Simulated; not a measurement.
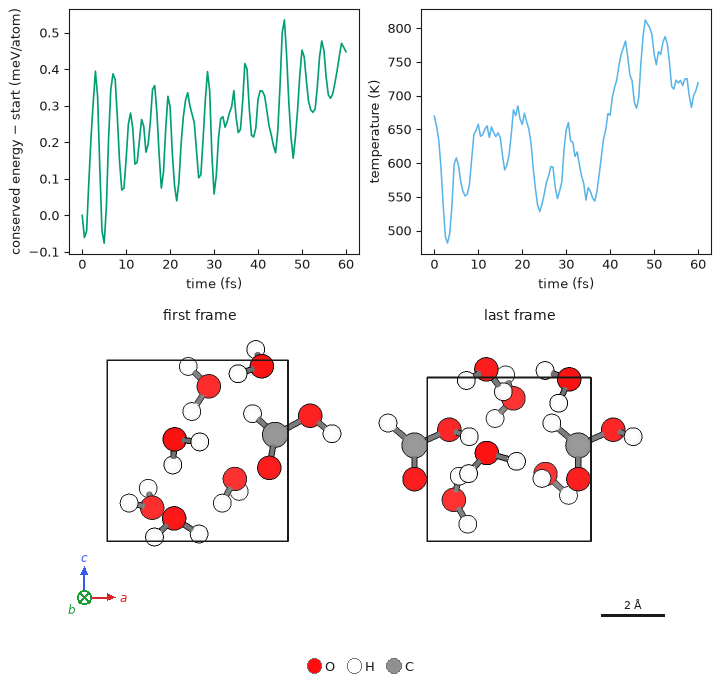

A Born-Oppenheimer molecular dynamics run of a periodic cell with 6 H2O + 1 HCOOH at 1.316 g/cm³, 60 fs long. It starts from the last geometry of an earlier run, with fresh velocities. The picture is a ball-and-stick view of the simulation cell, seen along the b axis.

These are results of DFT r2SCAN-D3(BJ), scalar-relativistic, plane waves, PAW, not measurements. Set-up: plane-wave cutoff 500 eV; k-point mesh 1 × 1 × 1; Fermi-Dirac smearing 0.05 eV; low-accuracy preset; Langevin thermostat and barostat (NPT); set temperature 700 K; time step 0.5 fs; friction 0.005 per fs; target pressure 10 GPa.

Question: Check the integration.

Answer: The conserved quantity stays between −0.076 and 0.54 meV per atom of its start. A straight-line fit has a slope that amounts to +0.25 meV per atom over 60 fs (0.3 % of the mean kinetic energy), and the ripple about it is 1.0 % of the kinetic energy's fluctuation. With a drift under 2 % and a ripple under 7 %, the integration is accurate. The mean temperature in the second half is 693 K (standard deviation 75 K). The potential energy still changes at the end, so equilibrium isn't shown. The potential energy in the second half lies on average 31.0 meV per atom above the first frame. The mean pressure there is 6.8 GPa. The volume ends −25.7 % from the start.

Limits of the set-up: the program's low-accuracy preset was used; the periodic images lie only 5.8 Å apart, so the values are limited by the cell's size.

Timing: the r2SCAN-D3(BJ) dynamics run behind this (23 atoms in its input) needed 20 min (wall time) on one thread of Arm Neoverse V1, with a peak memory of 0.61 GiB. Command: `dft run input.yaml --threads 1 --pin off --max-ram 3072MiB --backend cpu --events-out ev --progress --plain --runs-dir out`. The host was shared with other jobs. The program was a development build.
